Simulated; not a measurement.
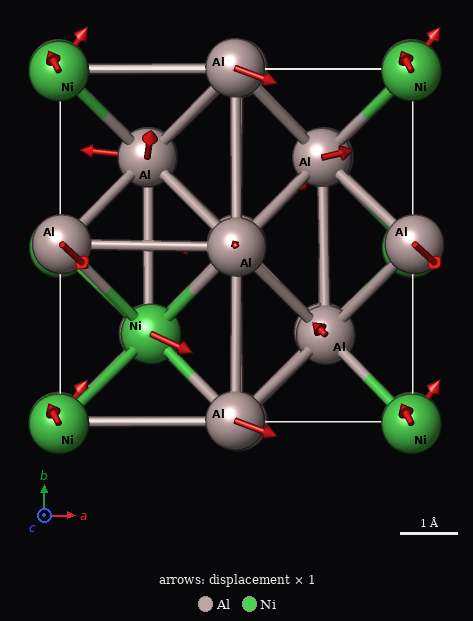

A relaxation of crystalline Al₁₃Ni₃ (a generated structure, set up in P1) (coarse preliminary run). The starting structure is drawn; red arrows show the displacements (the part carried along by the change of the cell is left out), at their true length.

The picture is a ball-and-stick view of the cell of the calculation, seen along the c axis.

Case: elements placed on the bcc lattice at random.

All numbers below come from an electronic-structure code, DFT PBE, scalar-relativistic, plane waves, PAW.

The input:
```yaml
crystal:
  lattice:
    - [6.27599836, 0.0, 0.0]
    - [0.0, 6.27599836, 0.0]
    - [0.0, 0.0, 6.27599836]
  atoms:
    - { symbol: Al, position: [0.4965201174, 0.0028577458, 0.9952146504] }
    - { symbol: Al, position: [0.0050867018, 0.5033545805, 0.9996462707] }
    - { symbol: Al, position: [0.9958674818, 0.9999903499, 0.499973197] }
    - { symbol: Al, position: [0.250914114, 0.2506942829, 0.2457768975] }
    - { symbol: Al, position: [0.500453306, 0.4950471369, 0.0050332462] }
    - { symbol: Al, position: [0.5052265719, 0.0008743478, 0.496008631] }
    - { symbol: Al, position: [0.7473245077, 0.2533826536, 0.2483310577] }
    - { symbol: Al, position: [0.249507652, 0.7508313638, 0.2499590605] }
    - { symbol: Al, position: [0.5004573201, 0.5042086004, 0.503341552] }
    - { symbol: Al, position: [0.7487646909, 0.7502790345, 0.2516978121] }
    - { symbol: Al, position: [0.7534636308, 0.2459909377, 0.7461974389] }
    - { symbol: Al, position: [0.2473996035, 0.7492657265, 0.7502826196] }
    - { symbol: Al, position: [0.7427731429, 0.7489292649, 0.7507092409] }
    - { symbol: Ni, position: [0.9966192189, 0.9943277668, 0.9994487499], spin: 2.0 }
    - { symbol: Ni, position: [0.9979133474, 0.4934247145, 0.4968166927], spin: 2.0 }
    - { symbol: Ni, position: [0.258217801, 0.2489839942, 0.7494246995], spin: 2.0 }
  symmetry: { detect: false }
basis:
  ecutwfc: 420
kpoints:
  mp_grid: { grid: [2, 2, 2], shift: [0.5, 0.5, 0.5] }
hamiltonian:
  xc: pbe
scf:
  occupations: { method: gaussian, width: 0.1 }
  lower_state_search: "off"
output:
  forces: true
  stress: true
  eigenvalues: true
  populations: true
magnetization:
  spin_polarized: true
relax:
  adjacent_minimum: "off"
  f_tol: 0.04
  max_steps: 50
  cell: { stress_tol: 0.3 }
```

Run as
```bash
dft run input.yaml --threads 4 --pin off --max-ram 9216MiB --backend cpu --events-out ev --progress --plain --runs-dir out
```

**Atoms of which element are displaced furthest, and by how much?**

Aluminium: up to 1.23 Å, against 0.89 Å for nickel.

**What happened in the run?**

The atom that moves furthest relative to the cell is Al8 (1.23 Å roughly along −a). Largest moves by element: Al 1.23 Å, Ni 0.89 Å. Cell: a 6.276 → 6.538 Å (+4.2 %), b 6.276 → 6.280 Å (+0.1 %), c unchanged at 6.276 Å, α 90.0° → 87.5°, β 90.0° → 89.5°, γ 90.0° → 90.8°. Volume +4.1 %. Among the contacts that change: Al3–Al9 4.477 → 2.827 Å, Al2–Al9 4.401 → 2.830 Å, Al2–Al3 4.452 → 2.881 Å, Al3–Al10 2.700 → 4.247 Å. New near contacts form: Al11–Ni16 (3.11 → 2.37 Å), Al12–Ni16 (3.14 → 2.42 Å), Al1–Ni14 (3.14 → 2.46 Å), Al4–Ni16 (3.12 → 2.42 Å). Near contacts open: Ni15–Ni16 (2.75 → 3.78 Å). Among the angles between lasting bonds that change: Al10–Al9–Ni16 178.4° → 115.5°, Al2–Al12–Al6 178.9° → 126.4°, Al4–Al3–Al13 179.6° → 127.2°. The space group, which depends on the tolerance, stays P1 (No. 1). After 19 accepted moves (22 points after the start) the energy has fallen by 245 meV per atom. The largest force component goes from 1.4 to 0.015 eV/Å. Pressure: −2.20 GPa at the start and 0.03 GPa at the end. The line search rejected the trial steps at points 9, 19 of the run, counted from 0. At 1 point the geometry stayed and the basis and grid were re-selected for the new cell (energy shift of 0.4 meV per atom at most each time). The program noted that the starting moments weren't kept. Cost: 2.6 min on 4 threads of Arm Neoverse V2, with other jobs on the host, peak memory 0.67 GiB.

Limits of the set-up: the k-point mesh may be coarse for a cell with partly filled bands.
